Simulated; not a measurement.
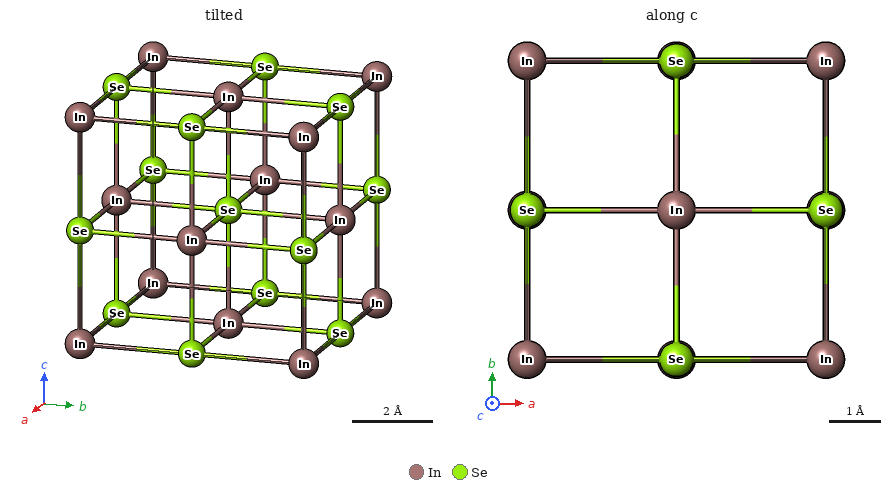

The structure above is drawn in ball-and-stick style and viewed slightly off an axis and along the c axis. The conventional unit cell is outlined; an atom on or near a face, edge or corner is repeated at each equivalent position. Cell: a = 5.93 Å, b = 5.93 Å, c = 5.93 Å, α = 90.00°, β = 90.00°, γ = 90.00°.

Provenance: a structure type filled with these elements by a generator (whether the compound takes this form wasn't checked). Earlier steps of the study, as a rule a relaxation of our own, may have changed the cell and positions, so they can lie some per cent off the listed ones. The program was used for an electronic-structure calculation on it.

> What is this?

The structure is one of InSe. Space group: Fm-3m (No. 225). Lattice: face-centred cubic. Among the common structure types it is rock salt (NaCl type). Atoms per cell: 8 (4 In, 4 Se). Each In atom has six Se in an octahedral arrangement at about 3.0 Å around it. About every Se there are six In in an octahedral arrangement at about 3.0 Å. The bonds build a three-dimensional framework.

The numbers come from an electronic-structure code, DFT PBE, scalar-relativistic, plane waves, PAW, using plane-wave cutoff 420 eV, k-points about 0.11 Å⁻¹ apart, Gaussian smearing of 0.1 eV, no spin polarisation.

> How large a gap does the method give, if there is one?

A metal: bands cross the Fermi level.

> What are the atomic charges by Bader's partition?

In +0.81 e; Se -0.81 e.

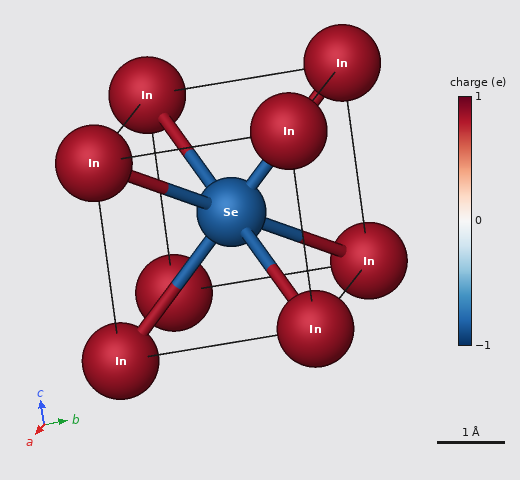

The atoms coloured by those charges. The run's cell of 2 atoms is drawn, so axes and origin can differ from the first picture.

> Has the structure come to rest?

Yes. All forces vanish to within 0.01 eV/Å. The pressure is 0.0 GPa, close to zero.

Run time: a run of the PBE single point behind this (2 atoms in its input) took 40 s (wall time) on one thread of Intel Xeon Platinum 8375C (Ice Lake), with a peak memory of 0.48 GiB. Command: `dft run input.yaml --threads 1 --pin off --max-ram 2560MiB --backend cpu --events-out ev --progress --plain --runs-dir out`. The host was shared, so the time is rough. The program was a development build.
